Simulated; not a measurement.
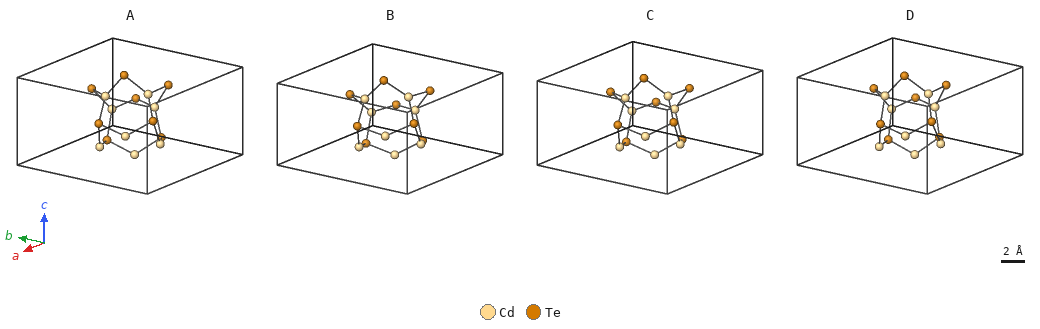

4 geometries from one relaxation of a wire of composition CdTe, in shuffled order. A ball-and-stick model of the cell of the calculation, with the vacuum cut short, seen from a free direction.

Case: (4,0) tube.

Computed with DFT PBEsol, scalar-relativistic, plane waves, PAW. Settings: plane-wave cutoff 420 eV; k-point mesh 1 × 1 × 6; occupations gaussian; smearing width 0.05 eV; no spin polarisation; cell relaxed at fixed a, b, alpha, beta, gamma; force threshold 0.02 eV/Å; at most 45 steps.

Order the frames from highest to lowest energy.

D, A, C, B. They are steps 0, 1, 2, 6, at +1.335 eV per cell of the calculation, +0.365 eV per cell of the calculation, +69.3 meV per cell of the calculation relative to the last. The largest moves relative to the layer's centre, 0.35 Å, are those of Te atoms. Largest moves by element: Te 0.35 Å, Cd 0.08 Å. Along the periodic axis the drawn cell goes c 8.034 → 7.483 Å (−6.9 %). Among the contacts that change: Cd–Te 2.664 → 2.741 Å, Cd–Te 2.721 → 2.762 Å. Among the angles between lasting bonds that change: Te–Cd–Te 115.9° → 131.6°, Cd–Te–Cd 114.2° → 102.3°, Te–Cd–Te 121.7° → 114.1°. Over 5 accepted moves (6 points after the start) the energy falls by 1.335 eV per cell of the calculation. The largest force component goes from 1.1 to 0.0027 eV/Å. The SCF was repeated once at an unchanged geometry on a basis and grid sized afresh for the cell, which shifted the energy by 6.3 meV per cell of the calculation at most. Cost: 11 min on 4 threads of Arm Neoverse N1, with other jobs on the host, peak memory 4.4 GiB.
